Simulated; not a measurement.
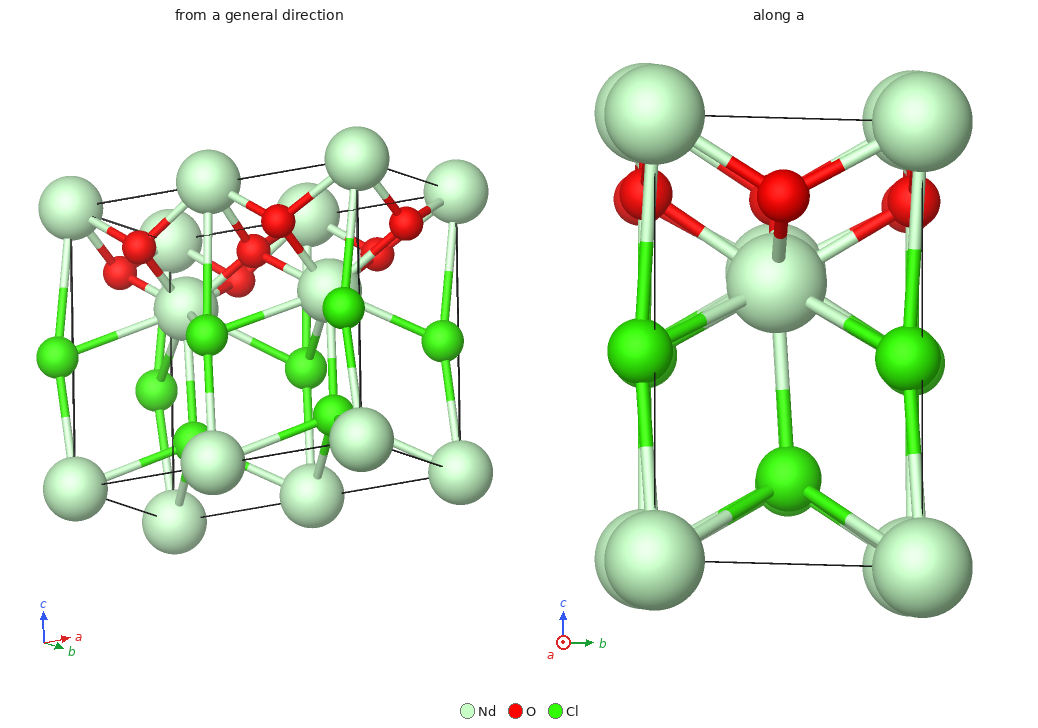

This ball-and-stick model is shown from a general direction and along the a axis. One unit cell is framed, with atoms on its boundary repeated.

Q: What ratio of elements does the structure have?

A: NdClO. The cell holds 4 Nd, 4 Cl, 4 O, counting shared atoms by their share.

Q: How is O coordinated?

A: Each O has four Nd in a distorted tetrahedral arrangement.

Q: What is the topology of the bonding, in broad terms?

A: The bonds build a three-dimensional framework.

Q: What structure would it have without the distortion?

A: It is a distorted form of a primitive tetragonal structure, space group P4/nmm (No. 129) within 0.60 Å: PbFCl type.

The model is a known structure type with the cell strained and the atoms shaken on purpose; its atoms and cell weren't optimised. A calculation with the program used it as input.

At this level of theory the cell isn't at rest (compressed, at 4 GPa and force components up to 1.3 eV/Å), so its distances can differ from those at equilibrium, the more so the softer the solid.

Run time: the run behind this (12 atoms in its input) needed 3 min on one thread (processor not recorded). The program was a development build.
